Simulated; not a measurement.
Read the following structure.

```
CELL_PARAMETERS angstrom
4.88813 0.00000 0.00000
0.00000 3.64406 0.00000
0.00000 0.00000 6.91588
ATOMIC_POSITIONS crystal
Si 0.29332 0.25000 0.38744
Si 0.20668 0.75000 0.88744
Si 0.79332 0.25000 0.11256
Si 0.70668 0.75000 0.61256
Ni 0.95656 0.25000 0.79155
Ni 0.54344 0.75000 0.29155
Ni 0.45656 0.25000 0.70845
Ni 0.04344 0.75000 0.20845
Ni 0.32963 0.25000 0.06107
Ni 0.17037 0.75000 0.56107
Ni 0.82963 0.25000 0.43893
Ni 0.67037 0.75000 0.93893
```

> Work out the structure from the coordinates.

The solid is SiNi₂. The lattice is primitive orthorhombic and the space group Pnma (No. 62). Atoms per cell: 12 (4 Si, 8 Ni). The Si atoms are each bonded to ten Ni at 2.26 to 2.65 Å. Some metal-metal contacts may not be counted. The bonds build a three-dimensional framework.

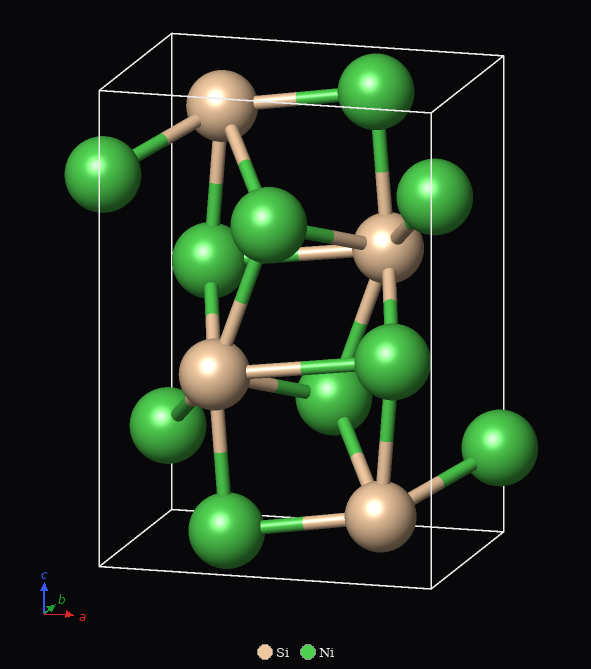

Ball-and-stick representation of a periodic structure, projected slightly off an axis. One conventional unit cell is framed, with atoms on its boundary repeated. Colours: silicon light orange, nickel green.

Starting structure: a structure as deposited in the Crystallography Open Database. The cell was then strained or its atoms displaced on purpose. The atoms were relaxed in a fixed cell with DFT, PBE, plane-wave PAW, scalar-relativistic.

At this level of theory the cell isn't at rest (compressed, at 17 GPa), so its distances can differ from those at equilibrium, the more so the softer the solid.

Run time: the run behind this (12 atoms in its input) took 4.7 min of wall time on 4 threads of Arm Neoverse V2, with a peak memory of 2.8 GiB. The command was `dft run input.yaml --threads 4 --pin off --max-ram 8192MiB --backend cpu --events-out ev --progress --plain --runs-dir out`. The host was shared with other jobs. The program was a development build.
